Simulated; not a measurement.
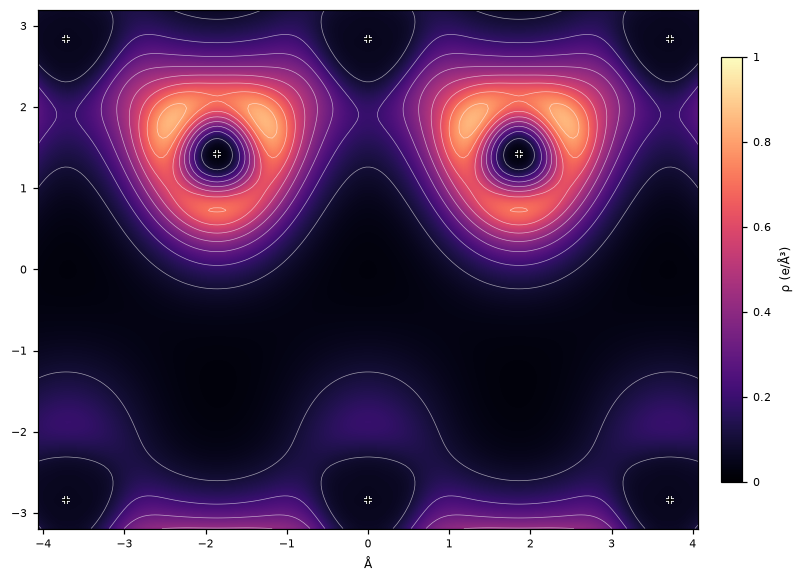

The valence charge density (pseudo) on a plane through atoms (crosses mark nuclei in the plane).

Theory: DFT, r2SCAN, plane waves, PAW.

Candidates:
A. AlP, a = 3.72 Å, b = 3.72 Å, c = 5.68 Å, α = 90.00°, β = 90.00°, γ = 90.00°. Space group I-4m2; started from the zincblende prototype, which need not be the ambient phase; changed on purpose from its base cell (epitaxial xy strain -4.0%); computed pressure about 4 GPa in this cell.
B. GaP, a = 3.89 Å, b = 3.89 Å, c = 5.41 Å, α = 90.00°, β = 90.00°, γ = 90.00°. Space group I-4m2; started from the zincblende prototype, which need not be the ambient phase; changed on purpose from its base cell (epitaxial xy strain +1.0%).

Question: Which candidate gave the map?

Answer: Candidate A: AlP on the (100) plane of the conventional cell, which holds Al and P. Al–P (2.34 Å): the density is about 0.55 e/Å³ at the midpoint.

Cost: of two timed runs behind this (r2SCAN single point; inputs of 2 atoms), the shorter took 2.5 s of wall time and the longer 3.3 s, on 2 threads of AMD EPYC 7R13 (Zen 3). The hosts were shared, so the times are rough. The program was a development build.
